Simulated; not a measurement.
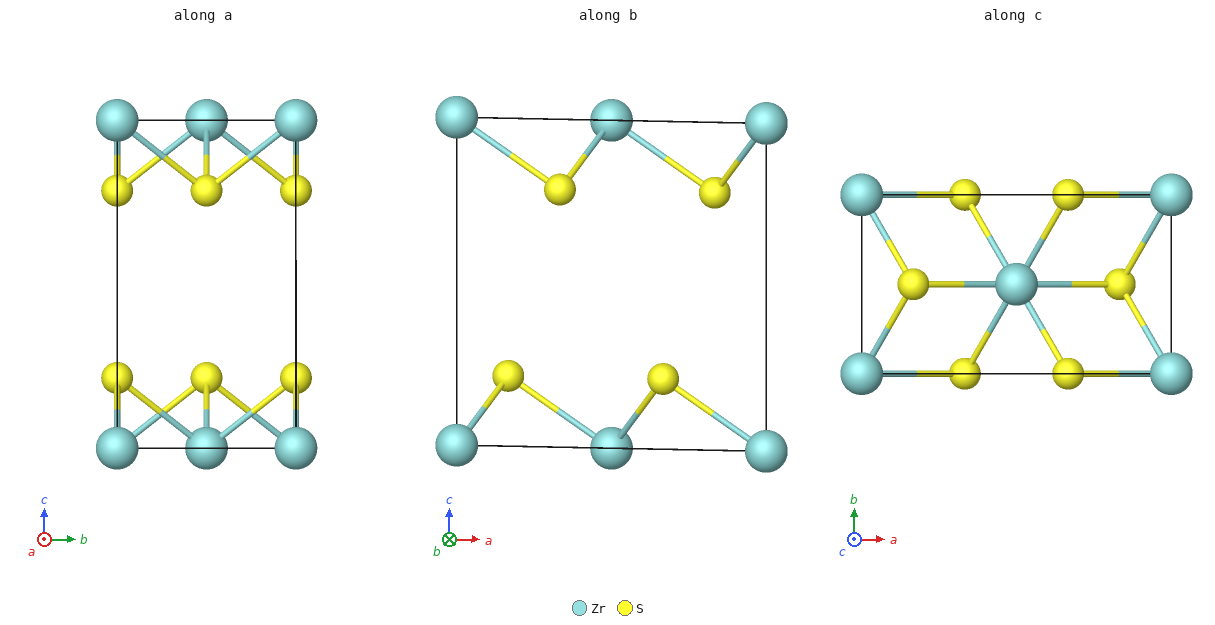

We look at a ball-and-stick model of the crystal along the a axis, along the b axis and along the c axis. The frame is the conventional unit cell; atoms at its boundary are shown with their periodic copies.

Cell: a = 6.383 Å, b = 3.685 Å, c = 6.758 Å, α = 90.00°, β = 91.15°, γ = 90.00°.

The composition is ZrS2.

> State the lattice type.

Base-centred monoclinic.

> What is the Hermann-Mauguin symbol of the space group?

C2/m (No. 12), with Zr on 2a and S on 4i.

> How many neighbours does S have, and of what kind?

Three Zr in a trigonal pyramidal arrangement at about 2.6 Å.

> Does the bonding give isolated units, chains, sheets or a framework?

The contacts within bonding distance build ZrS2 layers parallel to (001).

Origin of the cell: a structure type known for this compound. The cell was then strained or its atoms displaced on purpose. It went into a calculation with the program.

A run of the PBE single point behind this (3 atoms in its input) took 4.3 s of wall time on 2 threads of Arm Neoverse V2, with a peak memory of 0.47 GiB. The host was shared, and the program was a development build.
